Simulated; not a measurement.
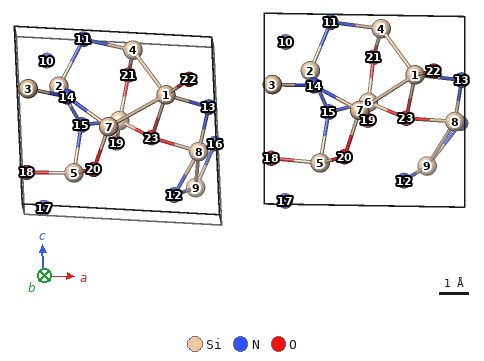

Two geometries of an amorphous cell of composition Si$_{9}$N$_{8}$O$_{6}$ (coarse preliminary run), drawn at one scale. One is the start of a relaxation, the other its converged end. Style: ball-and-stick. Shown: the cell of the calculation, along the b axis.

Computed with an electronic-structure code, DFT PBE, scalar-relativistic, plane waves, PAW. Set-up: plane-wave cutoff 420 eV; k-point mesh 1 × 1 × 1; occupations gaussian; smearing width 0.1 eV; mesh shifted by (0.25, 0.25, 0.25); no spin polarisation; cell and atoms relaxed; force threshold 0.04 eV/Å; at most 70 steps.

Which geometry has the lower energy?

The left one is the relaxed one. Case: the last frame of the dynamics. N12 moves most relative to the cell: 0.48 Å roughly along +a. Largest moves by element: N 0.48 Å, Si 0.48 Å, O 0.39 Å. The drawn cell changes as follows: a 6.951 → 6.848 Å (−1.5 %), b 6.753 → 6.899 Å (+2.2 %), c 6.614 → 6.198 Å (−6.3 %), α 92.8° → 99.3°, β 90.8° → 95.5°, γ 92.5° → 91.1°; the volume changes by −7.2 %. Some distances before and after: Si8–N12 2.786 → 1.903 Å, Si9–N17 2.448 → 1.910 Å, Si1–O23 2.058 → 2.221 Å, Si9–N16 1.921 → 1.765 Å. New near contacts form: Si9–N17 (2.45 → 1.91 Å). Among the angles between lasting bonds that change: Si9–Si8–O23 79.1° → 103.4°, Si2–N11–Si5 142.8° → 122.6°, N12–Si9–N16 110.3° → 90.3°. The energy falls by 2.740 eV per cell of the calculation in 13 accepted moves (17 points after the start). The largest force component goes from 2 to 0.029 eV/Å. The pressure goes from −3.01 to −0.03 GPa. The line search rejected the trial steps at points 7, 10 of the run, counted from 0. At 2 points the geometry stayed and the basis and grid were re-selected for the new cell (energy shift of 0.5 meV per cell of the calculation at most each time).

Limits of the set-up: the periodic images lie only 6.6 Å apart, so the values are limited by the cell's size.

The PBE cell relaxation behind this (23 atoms in its input) took 48 s of wall time on 2 threads of Arm Neoverse V2, with a peak memory of 0.44 GiB. Command: `dft run input.yaml --threads 2 --pin off --max-ram 5120MiB --backend cpu --events-out ev --progress --plain --runs-dir out`. The host was shared, and the program was a development build.
